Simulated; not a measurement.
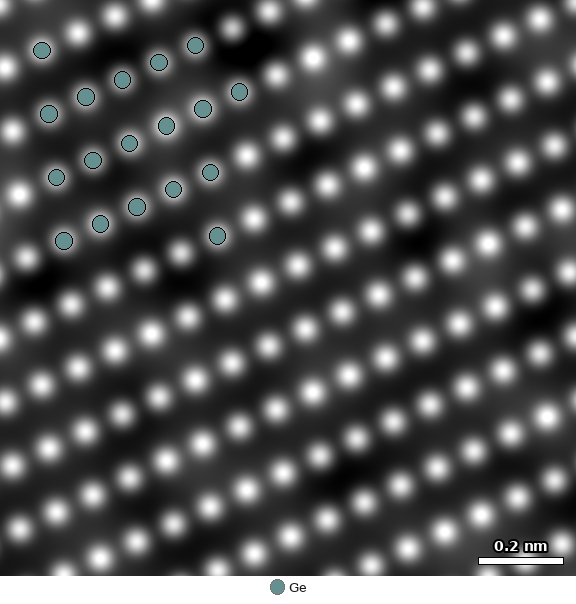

Z-contrast image of Ge (Fm-3m, No. 225) along [221]. Simulated incoherent Z contrast: every atom adds Z^1.7 spread by a probe of 0.52 Å full width; channelling and multiple scattering are left out. The probe carries 15 % of its weight in a tail 2.5 times as wide. The speckle of an amorphous layer was added. Structure used: the geometry given to an electronic-structure calculation, possibly off equilibrium; the starting structure was generated, so it need not be a known form of this composition.

Coloured dots in one corner mark the columns of the model.

Interpret the image.

Answer. The columns repeat on a centred rectangular net of 0.98 × 2.95 Å (plane group c2mm). All columns are alike (Ge). The shortest distance between visible columns is 0.98 Å in projection. Along the beam the structure repeats every 12.51 Å (by the cell; the image doesn't show it).

Timing: the calculation behind this took 0.8 s of wall time on 2 threads (processor not recorded). The program was a development build.
